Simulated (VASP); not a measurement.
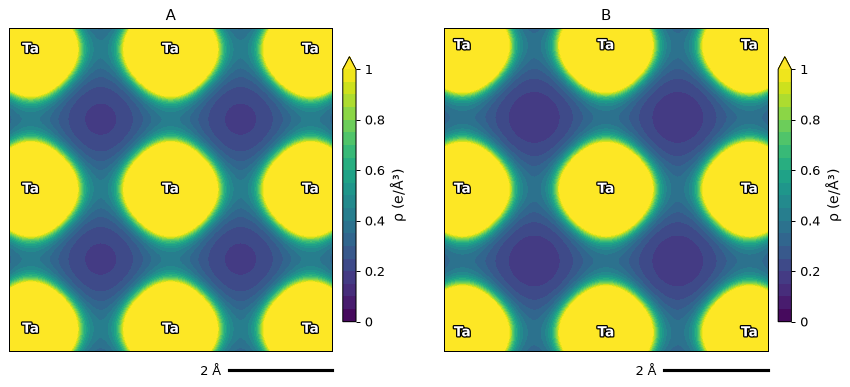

Ta. The valence electron density of two cells that differ in size, on the (100) plane of each (indices in the axes of the calculation cell), at one length scale and on one colour scale; one has 19.9 and the other 21.4 Å³ an atom.

The calculation used Kohn-Sham DFT of a periodic cell, PBEsol, VASP PAW PBE potentials, recommended (VASP).

The larger cell:

```yaml
crystal:
  lattice:
    - [2.77800, 0.00000, 0.00000]
    - [0.00000, 2.77800, 0.00000]
    - [0.00000, 0.00000, 2.77800]
  atoms:
    - { symbol: Ta, position: [0.00000, 0.00000, 0.00000] }
```

The smaller cell: a = 2.708 Å, b = 2.708 Å, c = 2.708 Å, α = 90.00°, β = 90.00°, γ = 90.00°.

Which panel shows the smaller cell, and what does the compression change?

Answer. Panel A is the smaller cell, by 7 % in volume. From the larger cell to the smaller, the shortest Ta–Ta contact goes from 2.78 to 2.71 Å, and the density at its midpoint from 0.38 to 0.42 e/Å³; the pressure goes from −10 to 0.6 GPa.

Time and hardware: of two timed runs behind this (PBEsol single point), the shorter needed 21 s of wall time and the longer 27 s, on one MPI rank of Intel Xeon Platinum 8488C (Sapphire Rapids). Launch command: `mpirun -np 1 vasp_std > vasp.out`. The hosts were shared with other jobs, which can slow a run.
